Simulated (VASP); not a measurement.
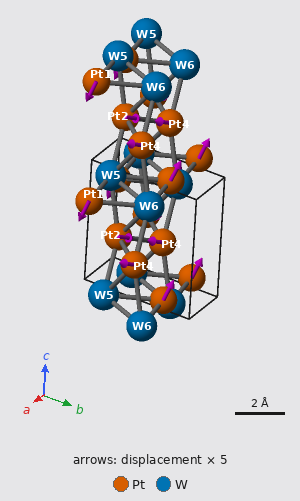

A relaxation of a crystal of Pt₂W (a generated structure, set up in I4/mcm). The starting structure is drawn; purple arrows show the displacements (the part carried along by the change of the cell is left out), 5 times their true length.

Style: ball-and-stick. Shown: the cell of the calculation, repeated 2 × 1 × 2 with one cell outlined, slightly off an axis.

The run lets cell and atoms move.

Theory: Kohn-Sham DFT of a periodic cell, PBE, VASP PAW PBE potentials, recommended (VASP).

The input:
```
SYSTEM = Pt2W
  PREC = Accurate
  ENCUT = 600
  EDIFF = 1E-7
  ISMEAR = 0
  SIGMA = 0.1
  LREAL = .FALSE.
  LASPH = .TRUE.
  NELM = 100
  ALGO = Normal
  ISIF = 3
  LWAVE = .FALSE.
  LCHARG = .FALSE.
  GGA = PE
  IBRION = 2
  NSW = 90
  EDIFFG = -0.04
```

Command:
```bash
cat potpaw_PBE.64/Pt/POTCAR potpaw_PBE.64/W_sv/POTCAR > POTCAR
mpirun -np 1 vasp_std > vasp.out
```

Which element moves most?

Platinum: up to 0.20 Å, against 0.00 Å for tungsten.

Describe the change and its energy.

After 15 geometry steps the energy has fallen by 313 meV per atom. The largest force component goes from 1.5 to 0.012 eV/Å. The pressure goes from 36.31 to 0.12 GPa. The largest moves relative to the cell, 0.20 Å, are those of Pt atoms. W stays in place. The drawn cell changes as follows: a = b = c 4.962 → 5.122 Å (+3.2 %); the volume changes by +10.0 %. Among the contacts that change: Pt–Pt 2.890 → 3.194 Å, Pt–Pt 2.856 → 2.554 Å, Pt–W 2.580 → 2.725 Å, W–W 2.517 → 2.596 Å. The space group stays I4/mcm (No. 140). At step 1 the optimiser overshot: the energy rose above the start, and later steps came back.

The PBE cell relaxation behind this (6 atoms in its input) took 9 min of wall time on one MPI rank of AMD EPYC 9R14 (Zen 4). The host was shared with other jobs, which can slow a run.
